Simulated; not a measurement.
## Band-structure calculation, with input and output: WS₂

System: WS₂ (6 atoms in the cell).
Method: DFT r2SCAN, scalar-relativistic, plane waves, PAW, no spin polarisation.

The structure was made by a generator, so it may or may not be a known phase. Figures and captions count atoms from 1; the log counts them from 0 in places.

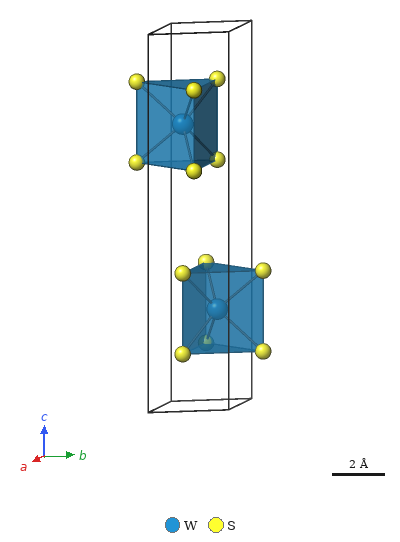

Fig. 1: The input geometry (polyhedral view of the cell of the calculation, seen slightly off an axis; polyhedra are completed across the faces of the cell). An atom can appear more than once, as a periodic image.

Summary

```tsv
quantity	value
outcome	converged
space group (tolerance 0.01 Å)	P-3m1 (164)
electrons treated	52
free energy	−24423.2592 eV
Fermi energy	9.002 eV
gap on the k-point mesh	1.71 eV
gap on the band path	1.71 eV
pressure	−1.71 GPa
largest force (length of the vector)	0.264 eV/Å
hardware	1 thread of Intel Xeon @ 2.50GHz (Skylake/Cascade Lake), 189 GiB of memory available, shared host
wall time	4.2 min
peak memory	0.89 GiB
```

Notes

Spin–orbit coupling is left out, which matters for W.

The input
```yaml
crystal:
  lattice:
    - [3.1878253564, 0.0, 0.0]
    - [-1.5939126782, 2.7607377414, 0.0]
    - [0.0, 0.0, 14.7051441675]
  atoms:
    - { symbol: W, position: [0.3333333333, 0.6666666667, 0.2489827228] }
    - { symbol: W, position: [0.6666666667, 0.3333333333, 0.7510172772] }
    - { symbol: S, position: [0.3333333333, 0.6666666667, 0.6441849963] }
    - { symbol: S, position: [0.6666666667, 0.3333333333, 0.1421632863] }
    - { symbol: S, position: [0.3333333333, 0.6666666667, 0.8578367137] }
    - { symbol: S, position: [0.6666666667, 0.3333333333, 0.3558150037] }
basis:
  ecutwfc: 500
kpoints:
  mp_grid: { grid: [12, 12, 2] }
  band_path:
    path:
      - [[0.0, 0.0, 0.0], [0.5, 0.0, 0.0], [0.33333333, 0.33333333, 0.0], [0.0, 0.0, 0.0], [0.0, 0.0, 0.5], [0.5, 0.0, 0.5], [0.33333333, 0.33333333, 0.5], [0.0, 0.0, 0.5]]
      - [[0.5, 0.0, 0.5], [0.5, 0.0, 0.0]]
      - [[0.33333333, 0.33333333, 0.5], [0.33333333, 0.33333333, 0.0]]
    npoints: 14
hamiltonian:
  xc: r2scan
scf:
  occupations: { method: gaussian, width: 0.02 }
  n_extra_bands: 15
output:
  forces: true
  stress: true
  eigenvalues: true
  populations: true
  dos: { projected: true, de: 0.02, nscf_kmesh: { grid: [18, 18, 3] } }
  bader: true
  write_density: true
  write_potential: true
  elf: true
  volumetric_format: npy
```

Command:
```bash
dft run input.yaml --threads 1 --pin off --max-ram 2560MiB --backend cpu --events-out ev --progress --plain --runs-dir out
```

Log
```
scf.n_extra_bands = 15 over 26 filled bands (N_el = 52.0): the run solves 41 bands
Engine: dft, x86_64-unknown-linux-gnu
Pseudopotentials: kind: paw
Pseudopotential: W, paw, valence charge 14, recommended cutoff 500 eV (meta_gga), W.paw
Pseudopotential: S, paw, valence charge 6, recommended cutoff 500 eV (meta_gga), S.paw
Functional definition: r2SCAN
  parameter k0 = 0.174
  parameter k1 = 0.065
  parameter a1 = 4.9479
  exchange = r2scan_x(k0 = k0, k1 = k1, a1 = a1)
  correlation = r2scan_c
Crystal: 6 atoms, lattice volume = 129.416 Å³
Basis set: ecut = 500 eV, 3287 PW (Γ), exchange–correlation on 96×96×432 points (64 copies of the dense FFT grid, shifted against one another)
Bands: 41, of which v1, the nominal top of the filled ones, is band 26 counted from 1 (25 counted from 0)
Symmetry: 12 space group operations
Space group: P-3m1 (ITA 164), of the structure as read, at distance tolerance 5.1e-5 Å
k-points: 38 of 288
Non-local potential: W, projectors of the file, l = 0: 3, l = 1: 2, l = 2: 2, l = 3: 1
Non-local potential: S, projectors of the file, l = 0: 2, l = 1: 2, l = 2: 2
PAW form: soft (Blöchl's): semilocal exchange-correlation on the pseudo side does not see the compensation charge
PAW frozen core: W, regenerated for the run's functional (the file was generated under x = pbe(κ = 0.804, μ = 0.2195149727645171), c = pbe(β = 0.06672455060314922))
PAW frozen core: S, regenerated for the run's functional (the file was generated under x = pbe(κ = 0.804, μ = 0.2195149727645171), c = pbe(β = 0.06672455060314922))
PAW one-centre angular grid: W, 590 points (default); XC on 160 Gauss nodes
PAW one-centre angular grid: S, 302 points (default); XC on 160 Gauss nodes
Initial density: superposition of atomic densities (neutral atoms: chi_scale 0, normalization atom), corrected by the library's trained network
Initial wavefunctions: pseudopotential atomic-orbital guess
Functional: x = r2scan, c = r2scan; τ floored in thin density (d = 2e-4 eV/Å³)
SCF iter   1: F=—  HF=-24423.124018 eV  |F-HF|=—  |Δ(HF+E_count)|=         —  Δρ=7.47e-3  dr2=7.21e-2  dr2_τ=1.64e-1  ethr=1.77e-3  ⟨swp⟩=7.9  Hψ=8115  notcnv=0  defer=58
preconditioner: auto → Resta (q_TF=auto, 2.344 Å⁻¹)  ε∞=3.9  [insulator: Δε(μ)=1.675 eV  Ē_g=11.434 eV  σ=0.020 eV  W_gap=1.00  n_scr=28 (ndim 8)  ℏωp=19.6 eV  f_vac=0.178  D(μ)=0.00/eV (n_scr^D=0)  ε∞_Penn≈3.9]
SCF iter   2: F=—  HF=-24423.251746 eV  |F-HF|=—  |Δ(HF+E_count)|=   1.28e-1  Δρ=4.41e-3  dr2=2.04e-2  dr2_τ=3.81e-3  ethr=1.39e-4  ⟨swp⟩=3.0  Hψ=2938  notcnv=0  defer=282
SCF iter   3: F=—  HF=-24423.254118 eV  |F-HF|=—  |Δ(HF+E_count)|=   2.37e-3  Δρ=2.80e-3  dr2=3.45e-3  dr2_τ=4.35e-4  ethr=3.92e-5  ⟨swp⟩=2.3  Hψ=1811  notcnv=0  defer=282
SCF iter   4: F=—  HF=-24423.259210 eV  |F-HF|=—  |Δ(HF+E_count)|=   5.09e-3  Δρ=2.56e-4  dr2=7.49e-5  dr2_τ=1.02e-5  ethr=6.63e-6  ⟨swp⟩=2.0  Hψ=2476  notcnv=0  defer=282
SCF iter   5: F=—  HF=-24423.259225 eV  |F-HF|=—  |Δ(HF+E_count)|=   1.44e-5  Δρ=5.45e-5  dr2=1.11e-5  dr2_τ=8.52e-7  ethr=1.44e-7  ⟨swp⟩=3.1  Hψ=2622  notcnv=0  defer=282
SCF iter   6: F=—  HF=-24423.259227 eV  |F-HF|=—  |Δ(HF+E_count)|=   1.91e-6  Δρ=3.37e-5  dr2=1.04e-5  dr2_τ=2.08e-7  ethr=2.14e-8  ⟨swp⟩=2.1  Hψ=1689  notcnv=0  defer=282
SCF iter   7: F=—  HF=-24423.259226 eV  |F-HF|=—  |Δ(HF+E_count)|=   6.23e-7  Δρ=1.09e-5  dr2=1.71e-7  dr2_τ=5.69e-9  ethr=2.00e-8  ⟨swp⟩=1.9  Hψ=1429  notcnv=0  defer=282
SCF iter   8: F=-24423.259226 eV  HF=-24423.259226 eV  |F-HF|=2.33e-10  |Δ(HF+E_count)|=   1.57e-7  Δρ=2.06e-6  dr2=1.60e-8  dr2_τ=4.13e-10  ethr=1.92e-10  ⟨swp⟩=18.8  Hψ=12961  notcnv=0
SCF 1 converged in 8 iterations: F = -24423.259226 eV  dr2 = 1.60e-8
  greatest PAW one-centre occupation: 0.999 electrons in one spin orbital (limit 2), on the W atom at site 1 (counted from 0), in its partial waves of l = 0
```

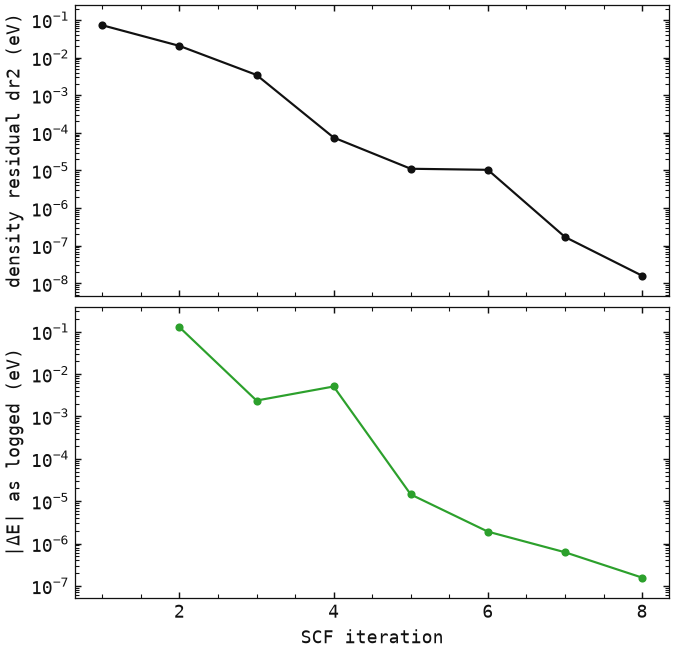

Fig. 2: Convergence of the self-consistent field: density residual dr2 and size of the energy change against the SCF iteration. The residual falls at every step.

```
NSCF: frozen V_eff on 129 k-points
NSCF: frozen V_eff on 101 k-points
SCF converged after 8 iterations
Free energy (F): -24423.259226 eV
Harris-Foulkes:  -24423.259226 eV  (|F-HF|=2.33e-10)
Internal energy: -24423.259226 eV  (E = F + TS)
E sigma→0 (E₀):  -24423.259226 eV
Fermi energy:    9.001931 eV
--- Per-component energies (eV) ---
  E_band       = -567.349045
  E_kinetic    = 1330.235043
  E_local      = -5282.939487  (includes V_loc(G=0)·N_el)
  E_nonlocal   = 115.299632
  E_hartree    = 2205.373315
  E_xc         = -865.375608
  E_vxc        = -898.488146  (∫ρ·V_xc dr)
  E_paw        = -19624.213128  (= ΣΔE_a)
  E_vpaw       = -286.995531  (= ΣTr[D̂ρ^β])
  E_aug_tail   = -0.000091  (compensation charges beyond the density's cutoff)
  E_vtau       = 44.789658  (kinetic-family band-sum trace: ∫τ·v_τ [+ j·A + Jᵃ·Aᵃ] dr)
  E_ewald      = -2300.023937
  E_core_change = -1.614965  (= ΣΔE_core)
  E_smearing   = -0.000000  (= −TS)
  E_closure    = 0.000000  (closes the sum)
  Σ components = -24423.259226   (vs F -24423.259226, Δ=0.00e0)
--- Forces (eV/Å), atoms counted from 1 ---
  atom   1  W     -0.00000000     0.00000000     0.00327423
  atom   2  W      0.00000000    -0.00000000    -0.00327423
  atom   3  S      0.00000000     0.00000000     0.26436237
  atom   4  S      0.00000000     0.00000000     0.25985626
  atom   5  S      0.00000000    -0.00000000    -0.25985626
  atom   6  S      0.00000000    -0.00000000    -0.26436237
  max |Σ_I F_I| component: 5.55e-17 eV/Å
--- Stress (GPa, compression-positive) ---
       -1.312442       0.000000       0.000000
       -0.000000      -1.312442      -0.000000
        0.000000      -0.000000      -2.514934
  P = ⅓ Tr σ = -1.7133 GPa (-17.133 kbar)
--- Band table (eV; the first three rows and the last of 38) ---
  k-point 0: bands = ["-67.9753", "-67.9753", "-31.5985", "-31.5984", "-31.4470", "-31.4470", "-31.4470", "-31.4470", "-7.4951", "-7.4759", "-5.8129", "-5.7718", "1.2770", "1.4632", "4.9440", "4.9440", "4.9448", "4.9448", "5.4020", "6.0328", "6.2064", "6.2064", "6.2094", "6.2094", "7.6937", "8.1488", "10.9972", "10.9972", "10.9983", "10.9983", "11.1145", "11.1145", "11.1282", "11.1282", "13.5197", "13.8289", "15.1989", "15.3735", "17.2600", "17.3500", "18.9177"]
  k-point 1: bands = ["-67.9753", "-67.9753", "-31.5985", "-31.5985", "-31.4470", "-31.4470", "-31.4470", "-31.4470", "-7.4862", "-7.4850", "-5.7936", "-5.7910", "1.3626", "1.3714", "4.9444", "4.9444", "4.9445", "4.9445", "5.6787", "5.7006", "6.2077", "6.2077", "6.2080", "6.2080", "7.9462", "7.9598", "10.9977", "10.9977", "10.9977", "10.9977", "11.1209", "11.1209", "11.1219", "11.1219", "13.6691", "13.6733", "15.2294", "15.3157", "17.2992", "17.3028", "18.9438"]
  k-point 2: bands = ["-67.9741", "-67.9741", "-31.5941", "-31.5941", "-31.4708", "-31.4708", "-31.4525", "-31.4525", "-7.3775", "-7.3582", "-5.7692", "-5.7296", "1.4179", "1.6042", "4.6429", "4.6445", "5.0573", "5.0585", "5.0971", "5.4580", "6.0233", "6.0268", "6.3208", "6.5587", "7.6646", "8.0403", "10.8011", "10.9019", "10.9267", "10.9371", "11.0087", "11.0253", "11.2115", "11.2170", "14.0035", "14.3585", "15.4241", "15.5068", "17.7166", "17.8276", "18.3709"]
  k-point 37: bands = ["-67.9548", "-67.9548", "-31.7055", "-31.7055", "-31.6720", "-31.6720", "-31.5247", "-31.5247", "-4.9942", "-4.9942", "-4.8716", "-4.8716", "1.9959", "1.9969", "2.3904", "2.3904", "3.2999", "3.3014", "3.8788", "3.8788", "4.5491", "4.5491", "5.4274", "5.4274", "7.9255", "7.9269", "9.8555", "9.8555", "11.4719", "11.4829", "12.1632", "12.1632", "13.7232", "13.7232", "15.0301", "15.0301", "15.2904", "15.3096", "17.5434", "17.5434", "19.6413"]
--- Löwdin populations: 6 sites ---
  site symbol       q [e]
     0      W     13.4880
     1      W     13.4880
     2      S      6.1360
     3      S      6.1360
     4      S      6.1360
     5      S      6.1360
  spilling = 0.009233 (of n_electrons = 52.000000)
--- Bader charges: 6 sites ---
  site symbol  charge [e]  shift [e]
     0      W      1.4607     0.0044
     1      W      1.4607     0.0044
     2      S     -0.7303     0.0022
     3      S     -0.7304     0.0022
     4      S     -0.7304     0.0022
     5      S     -0.7303     0.0022
  estimated error of the sums over rays = 7.7e-4 e
```

File bader_charges.tsv
```
# site	symbol	x_ang	y_ang	z_ang	partial_charge_e	electrons	volume_ang3	relative_density_drop	shared_charge_e	partial_wave_shift_e
# quadrature_error_electrons = 7.7e-4
0	W	0.0000	1.8405	3.6613	1.46072	72.53928	12.86	-	1.46072	0.00440
1	W	1.5939	0.9202	11.0438	1.46072	72.53928	12.86	-	1.46072	0.00440
2	S	0.0000	1.8405	9.4728	-0.73032	16.73032	24.70	-	-0.73032	0.00220
3	S	1.5939	0.9202	2.0905	-0.73040	16.73040	24.94	-	-0.73040	0.00220
4	S	0.0000	1.8405	12.6146	-0.73039	16.73039	24.94	-	-0.73039	0.00220
5	S	1.5939	0.9202	5.2323	-0.73032	16.73032	24.70	-	-0.73032	0.00220
```

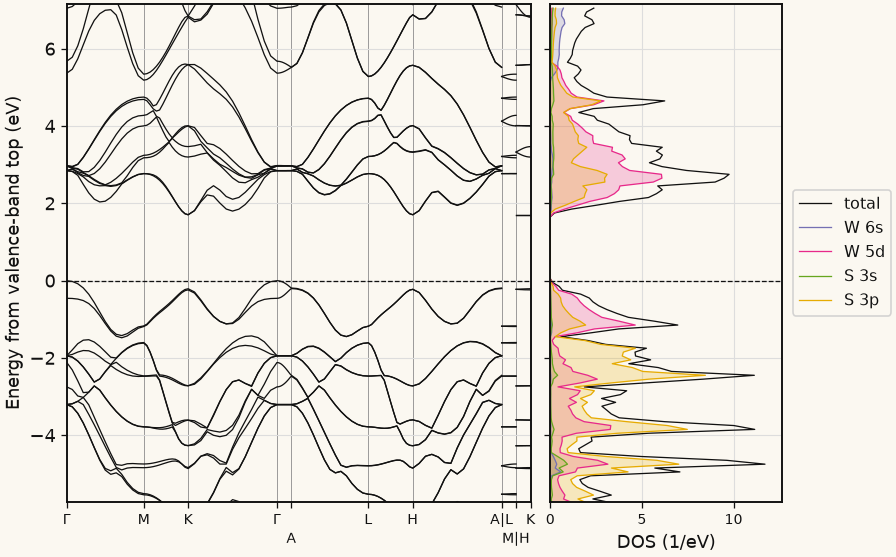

Fig. 3: Band structure along Γ–M–K–Γ–A–L–H–A|L–M|H–K and density of states (projected on Löwdin-orthogonalised atomic shells), with energies from the valence-band top. There is a gap of 1.71 eV on this path, indirect, from Γ to K.

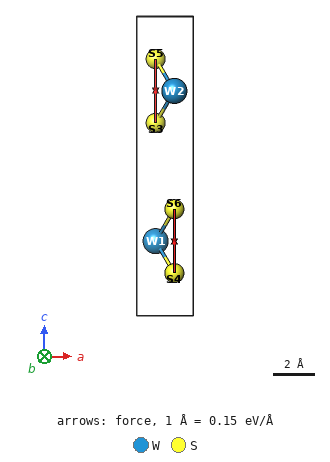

Fig. 4: Forces on the atoms as red arrows (ball-and-stick view of the cell of the calculation, along the b axis; atoms are numbered from 1 in the order of the input); the smallest are left out. The largest act on all 4 S atoms (0.26 eV/Å). The geometry is not a stationary point of this energy.

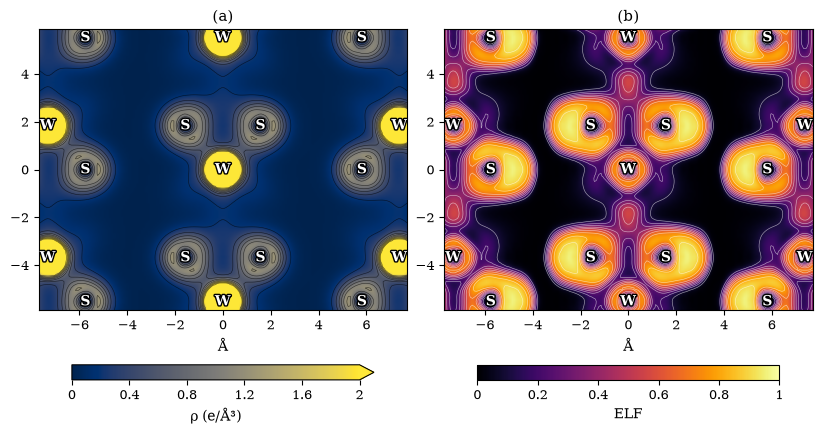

Fig. 5: (a) valence electron density; (b) ELF on the (110) plane of the conventional cell. Atoms in the plane: W and S. W–S (2.42 Å): the density is about 0.62 e/Å³ at the midpoint; the ELF is about 0.50 at the midpoint. Away from the nuclei the density in this plane falls to 0.003 e/Å³ at its lowest. The ELF has a maximum of about 0.55 in the space between the atoms. The strong features right at W lie inside the PAW spheres (semicore, d or f shells) and say nothing about bonding. The plotted fields are those of the smooth pseudo-waves, so they aren't physical inside the PAW spheres.

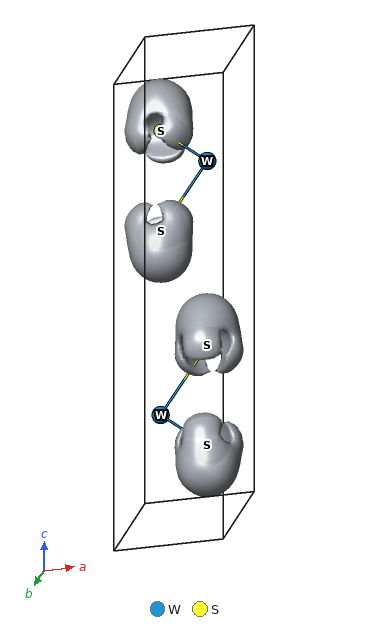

Fig. 6: Isosurface of the ELF at 0.8 (grey), seen at an oblique angle. Core shells and regions of very low density are left out. Sticks mark near contacts. The outline is the cell set on symmetry axes. Values along some short contacts: W–S (2.42 Å): the ELF is about 0.50 at the midpoint.
